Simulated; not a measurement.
## Geometry relaxation of Ta (part 2 of 2)

Ta (P6₃/mmc, 2 atoms in the cell); DFT r2SCAN, scalar-relativistic, plane waves, PAW, no spin polarisation; cutoff 500 eV, 18×18×10 k-mesh, Gaussian smearing of 0.1 eV. The structure was built on a prototype by a generator; it need not be a known phase.

Geometry of the input (Å; fractional positions):
```
2.9422  0.0000  0.0000
-1.4711  2.5481  0.0000
0.0000  0.0000  4.8047
Ta 0.0000  0.0000  0.0000
Ta 0.3333  0.6667  0.5000
```

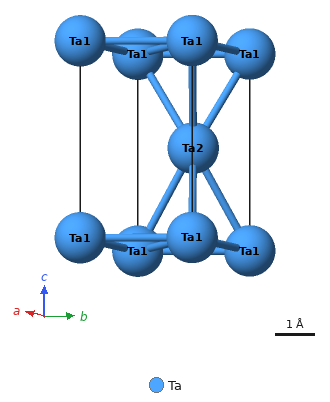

The geometry at step 4 of the log (ball-and-stick view of the cell of the calculation, seen at an oblique angle; atoms are numbered from 1 in the order of the input).

### What the program printed, continued
```
SCF iter   1: F=—  HF=-19888.033699 eV  |F-HF|=—  |Δ(HF+E_count)|=         —  Δρ=4.67e-5  dr2=9.49e-7  dr2_τ=2.00e-6  ethr=2.66e-9  ⟨swp⟩=2.1  Hψ=23209  notcnv=0
preconditioner: auto → Kerker (q_TF=auto, 2.573 Å⁻¹)  [metal: Δε(μ)=0.009 eV  Ē_g=4.906 eV  σ=0.100 eV  W_gap=0.05  n_scr=10 (ndim 8)  ℏωp=19.3 eV  f_vac=0.000  D(μ)=2.44/eV (n_scr^D=22)]
SCF iter   2: F=—  HF=-19888.033701 eV  |F-HF|=—  |Δ(HF+E_count)|=   1.90e-6  Δρ=1.84e-5  dr2=1.40e-7  dr2_τ=1.27e-8  ethr=2.66e-9  ⟨swp⟩=2.0  Hψ=6091  notcnv=0
SCF iter   3: F=—  HF=-19888.033701 eV  |F-HF|=—  |Δ(HF+E_count)|=   2.89e-9  Δρ=7.74e-6  dr2=2.76e-8  dr2_τ=1.06e-9  ethr=5.39e-10  ⟨swp⟩=1.2  Hψ=3989  notcnv=0
SCF iter   4: F=-19888.033701 eV  HF=-19888.033701 eV  |F-HF|=8.73e-11  |Δ(HF+E_count)|=   4.78e-9  Δρ=1.12e-6  dr2=2.22e-10  dr2_τ=1.68e-11  ethr=4.37e-11  ⟨swp⟩=4.5  Hψ=13095  notcnv=0
SCF 7 converged in 4 iterations: F = -19888.033701 eV  dr2 = 2.22e-10
relax step   7: F+E_penalty+E_count = -19888.03370114 eV  Δ(F+E_penalty+E_count) = +5.243e-7 eV  max|allowed force component| = 7.055e-17 eV/Å  Δτ_max = 0.0000 Å  P = -0.000 GPa  Ω = 36.963 Å³  energy of the carried Pulay correction = -2.290e-6 eV  (4 SCF iters, dr2 threshold 1.14e-8 eV, accepted)
iter 1 solved again at ethr=6.04e-8 eV; its pass at ethr=3.10e-3 eV (dr2=1.57e-5 eV) is discarded
SCF iter   1: F=—  HF=-19888.033704 eV  |F-HF|=—  |Δ(HF+E_count)|=         —  Δρ=1.43e-6  dr2=2.36e-10  dr2_τ=4.72e-10  ethr=6.04e-8  ⟨swp⟩=3.8  Hψ=28212  notcnv=0
eigensolver tolerance schedule: the retry pair's looser diagonalisation over-reported the residual by 66489.42 of it (diagonalisation noise at an unbounded share of the residual, at the tolerance the schedule requests for it); recorded, not acted on — ethr = c·dr2/N_el stays at c = 1.0e-1
SCF iter   2: F=—  HF=-19888.033705 eV  |F-HF|=—  |Δ(HF+E_count)|=   1.36e-6  Δρ=8.69e-7  dr2=1.25e-10  dr2_τ=3.47e-11  ethr=1.00e-12  ⟨swp⟩=3.6  Hψ=9836  notcnv=0
SCF iter   3: F=—  HF=-19888.033705 eV  |F-HF|=—  |Δ(HF+E_count)|=  5.09e-11  Δρ=1.58e-7  dr2=6.27e-12  dr2_τ=2.09e-11  ethr=1.00e-12  ⟨swp⟩=6.0  Hψ=20069  notcnv=0
SCF iter   4: F=-19888.033705 eV  HF=-19888.033705 eV  |F-HF|=3.64e-12  |Δ(HF+E_count)|=  1.82e-11  Δρ=4.52e-8  dr2=3.14e-13  dr2_τ=6.01e-14  ethr=1.00e-12  ⟨swp⟩=5.0  Hψ=14465  notcnv=0
SCF 8 converged in 4 iterations: F = -19888.033705 eV  dr2 = 3.14e-13
relax step   8: F+E_penalty+E_count = -19888.03370520 eV  Δ(F+E_penalty+E_count) = -4.064e-6 eV  max|allowed force component| = 7.055e-17 eV/Å  Δτ_max = 0.0000 Å  P = -0.000 GPa  Ω = 36.963 Å³  stress off target by 6.68e-4 GPa  SCF on the basis re-selected at this cell (its energy is not comparable with the rows above)  (4 SCF iters)
```

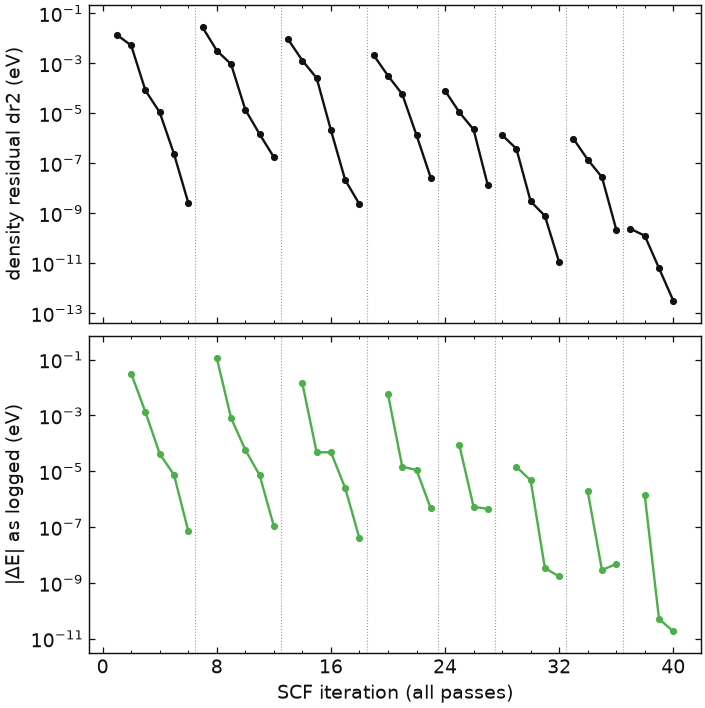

Convergence of the self-consistent field: density residual dr2 and size of the energy change against the SCF iteration. The dotted lines part the SCF passes of the relaxation: geometry steps, rejected trials and re-solves on a re-selected basis. The 8 passes take 4 to 6 iterations each, 40 in all.

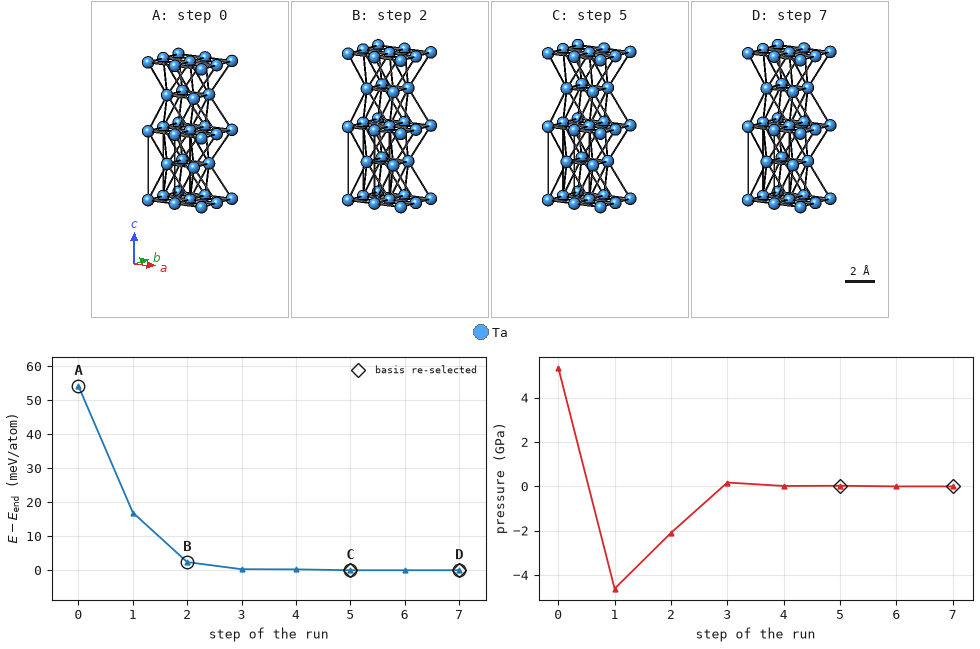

Frames of the relaxation (ball-and-stick view of the cell of the calculation, repeated 2 × 2 × 2, seen slightly off an axis) above the curves, on which the letters mark them (the first geometry is step 0 here and step 1 in the log).

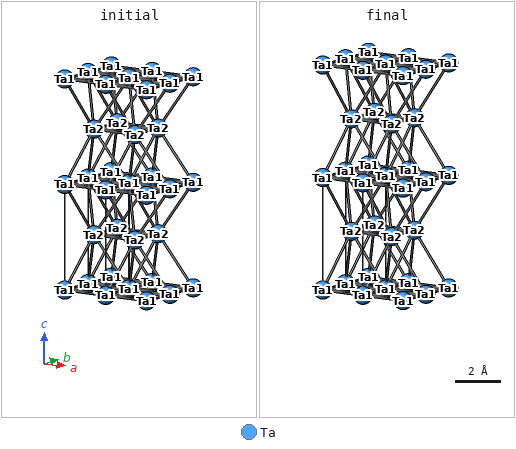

Before (left) and after (right) the relaxation, at one scale (ball-and-stick view of the cell of the calculation, repeated 2 × 2 × 2, seen slightly off an axis). The atoms keep their places relative to the cell (all moves are under 0.005 Å). The volume changes by +2.6 %, with a = b 2.942 → 2.887 Å (−1.9 %), c 4.805 → 5.121 Å (+6.6 %). Among the contacts that change: Ta1–Ta2 2.942 → 3.055 Å, Ta1–Ta1 2.942 → 2.887 Å. The space group stays P6_3/mmc (No. 194). After 5 geometry steps the energy has fallen by 54.2 meV per atom. All forces vanish by symmetry, so only the cell relaxes. The pressure goes from 5.36 to 0.00 GPa. The basis was re-selected once at an unchanged geometry, which shifts the energy a little without any move. The energy change given includes the shifts at the re-selections in mid-walk, which come without any move. A last SCF at the same geometry on a re-selected plane-wave basis shifts the energy by next to nothing (0.0 meV per atom). (Atoms are counted from 1 in the order of the input.)

```
basis re-selected at this cell: Δ(F+E_penalty+E_count) = -4.064e-6 eV, ΔP = -0.000 GPa vs the last step (what re-selecting the basis moved, of the pressure what is left beyond the Pulay correction that the steps carried, after the strain that the cell walked since its last selection, with what the two solves' SCF thresholds leave and, on support functions, any second-order correction that the steps lacked; it is no measure of the basis error at this ecutwfc). This SCF's stress stands 6.68e-4 GPa from its target on what of the cell is left free (relax.cell.stress_tol is 5.00e-2 GPa) and its largest allowed force component is 7.05e-17 eV/Å (relax.f_tol is 5.00e-3 eV/Å): within both
SCF converged after 4 iterations
Free energy (F): -19888.033705 eV
Harris-Foulkes:  -19888.033705 eV  (|F-HF|=3.64e-12)
Internal energy: -19888.021499 eV  (E = F + TS)
E sigma→0 (E₀):  -19888.027602 eV
Entropy (-TS):   -0.012207 eV (-6.103 meV/atom)
Fermi energy:    18.416800 eV
--- Per-component energies (eV) ---
  E_band       = -245.946944
  E_kinetic    = 733.122634
  E_local      = -1132.145217  (includes V_loc(G=0)·N_el)
  E_nonlocal   = 29.844611
  E_hartree    = 392.380996
  E_xc         = -408.313415
  E_vxc        = -443.428310  (∫ρ·V_xc dr)
  E_paw        = -16845.738353  (= ΣΔE_a)
  E_vpaw       = -240.524193  (= ΣTr[D̂ρ^β])
  E_aug_tail   = 0.000159  (compensation charges beyond the density's cutoff)
  E_vtau       = 22.421382  (kinetic-family band-sum trace: ∫τ·v_τ [+ j·A + Jᵃ·Aᵃ] dr)
  E_ewald      = -2655.660353
  E_core_change = -1.512561  (= ΣΔE_core)
  E_smearing   = -0.012207  (= −TS)
  E_closure    = 0.000000  (closes the sum)
  Σ components = -19888.033705   (vs F -19888.033705, Δ=0.00e0)
--- Forces (eV/Å), atoms counted from 1 ---
  atom   1  Ta    -0.00000000    -0.00000000     0.00000000
  atom   2  Ta     0.00000000     0.00000000    -0.00000000
  max |Σ_I F_I| component: 6.94e-18 eV/Å
--- Stress (GPa, compression-positive) ---
       -0.000668       0.000000       0.000000
        0.000000      -0.000668       0.000000
        0.000000       0.000000       0.000132
  P = ⅓ Tr σ = -0.0004 GPa (-0.004 kbar)
--- Band table (eV; the first three rows and the last of 222) ---
  k-point 0: bands = ["-50.9607", "-50.8886", "-17.3142", "-16.3921", "-16.2874", "-16.2874", "-16.1961", "-16.1961", "9.7604", "13.2349", "17.8531", "18.1377", "19.1029", "19.1029", "19.7127", "19.7127", "21.6872"]
  k-point 1: bands = ["-50.9589", "-50.8904", "-17.2929", "-16.4161", "-16.2851", "-16.2851", "-16.1983", "-16.1983", "9.8536", "13.1912", "17.8006", "17.9919", "19.0895", "19.0895", "19.6731", "19.6731", "21.7795"]
  k-point 2: bands = ["-50.9538", "-50.8955", "-17.2309", "-16.4853", "-16.2787", "-16.2787", "-16.2048", "-16.2048", "10.1261", "13.0411", "17.6512", "17.6562", "19.0637", "19.0637", "19.5670", "19.5670", "22.0346"]
  k-point 221: bands = ["-50.8133", "-50.8133", "-17.1413", "-17.1413", "-17.0205", "-17.0205", "-16.5441", "-16.5441", "15.9012", "15.9012", "16.2978", "16.2978", "17.6922", "17.6922", "20.1250", "20.1250", "23.9160"]
--- Relaxed structure (6 steps of the walk, 6 accepted, 2 SCFs on fresh bases) ---
  F+E_penalty+E_count = -19888.03370520 eV   max|allowed force component| = 7.055e-17 eV/Å   (the final SCF, on the basis selected at the relaxed cell)
  cell:  # Å, volume = 36.9632 Å³
    - [2.887049402169549, -3.260036141561455e-33, -2.5598683305893046e-18]
    - [-1.4435247010847745, 2.500258124259506, 1.2799341652946504e-18]
    - [-4.180247648114776e-18, -3.7358715381131956e-33, 5.120717818708819]
  atoms:
    - { symbol: Ta, position: [3.2381505022763835e-17, -2.3129646415289143e-17, 1.3215377806336806e-34] }
    - { symbol: Ta, position: [0.33333333333333337, 0.6666666666666666, 0.49999999999999994] }
```

### Trajectory as extended XYZ (Å, eV, eV/Å), 8 frames, from step=1 to step=8
```
2
Lattice="2.9422 0.0000 0.0000 -1.4711 2.5481 0.0000 0.0000 0.0000 4.8047" Properties=species:S:1:pos:R:3:forces:R:3 step=1 energy=-19887.92528 pressure_GPa=5.36
Ta    0.0000    0.0000    0.0000    0.0000   0.0000   0.0000
Ta    0.0000    1.6987    2.4023    0.0000   0.0000   0.0000
2
Lattice="2.9447 0.0000 0.0000 -1.4724 2.5502 0.0000 0.0000 0.0000 5.0404" Properties=species:S:1:pos:R:3:forces:R:3 step=2 energy=-19887.99977 pressure_GPa=-4.62
Ta    0.0000    0.0000    0.0000    0.0000   0.0000   0.0000
Ta    0.0000    1.7002    2.5202    0.0000   0.0000   0.0000
2
Lattice="2.9064 0.0000 0.0000 -1.4532 2.5170 0.0000 0.0000 0.0000 5.1059" Properties=species:S:1:pos:R:3:forces:R:3 step=3 energy=-19888.02892 pressure_GPa=-2.10
Ta    0.0000    0.0000    0.0000    0.0000   0.0000   0.0000
Ta    0.0000    1.6780    2.5530    0.0000   0.0000   0.0000
2
Lattice="2.8842 0.0000 0.0000 -1.4421 2.4978 0.0000 0.0000 0.0000 5.1266" Properties=species:S:1:pos:R:3:forces:R:3 step=4 energy=-19888.03310 pressure_GPa=0.17
Ta    0.0000    0.0000    0.0000    0.0000   0.0000   0.0000
Ta    0.0000    1.6652    2.5633    0.0000   0.0000   0.0000
2
Lattice="2.8872 0.0000 0.0000 -1.4436 2.5004 0.0000 0.0000 0.0000 5.1195" Properties=species:S:1:pos:R:3:forces:R:3 step=5 energy=-19888.03319 pressure_GPa=0.02
Ta    0.0000    0.0000    0.0000    0.0000   0.0000   0.0000
Ta    0.0000    1.6669    2.5598    0.0000   0.0000   0.0000
2
Lattice="2.8872 0.0000 0.0000 -1.4436 2.5004 0.0000 0.0000 0.0000 5.1195" Properties=species:S:1:pos:R:3:forces:R:3 step=6 energy=-19888.03370 pressure_GPa=0.03
Ta    0.0000    0.0000    0.0000    0.0000   0.0000   0.0000
Ta    0.0000    1.6669    2.5598    0.0000   0.0000   0.0000
2
Lattice="2.8870 0.0000 0.0000 -1.4435 2.5003 0.0000 0.0000 0.0000 5.1207" Properties=species:S:1:pos:R:3:forces:R:3 step=7 energy=-19888.03370 pressure_GPa=-0.00
Ta    0.0000    0.0000    0.0000    0.0000   0.0000   0.0000
Ta    0.0000    1.6668    2.5604    0.0000   0.0000   0.0000
2
Lattice="2.8870 0.0000 0.0000 -1.4435 2.5003 0.0000 0.0000 0.0000 5.1207" Properties=species:S:1:pos:R:3:forces:R:3 step=8 energy=-19888.03371 pressure_GPa=-0.00
Ta    0.0000    0.0000    0.0000    0.0000   0.0000   0.0000
Ta    0.0000    1.6668    2.5604    0.0000   0.0000   0.0000
```

### Summary

- outcome: converged
- space group (tolerance 0.01 Å): P6₃/mmc (194)
- electrons treated: 26
- free energy: −19888.0337 eV
- Fermi energy: 18.417 eV
- gap on the k-point mesh: none (metallic)
- pressure: 0.00 GPa
- final volume: 36.96 Å³
- largest force (length of the vector) at the end: under 0.001 eV/Å
- final cell: a = 2.887 Å, b = 2.887 Å, c = 5.121 Å, α = 90.00°, β = 90.00°, γ = 120.00°
- wall time: 4.3 min
- peak memory: 0.57 GiB

### Notes

Spin–orbit coupling is left out, which matters for Ta.

Hardware used: one thread of AMD EPYC (Zen 3). The host was shared, and the program was a development build.
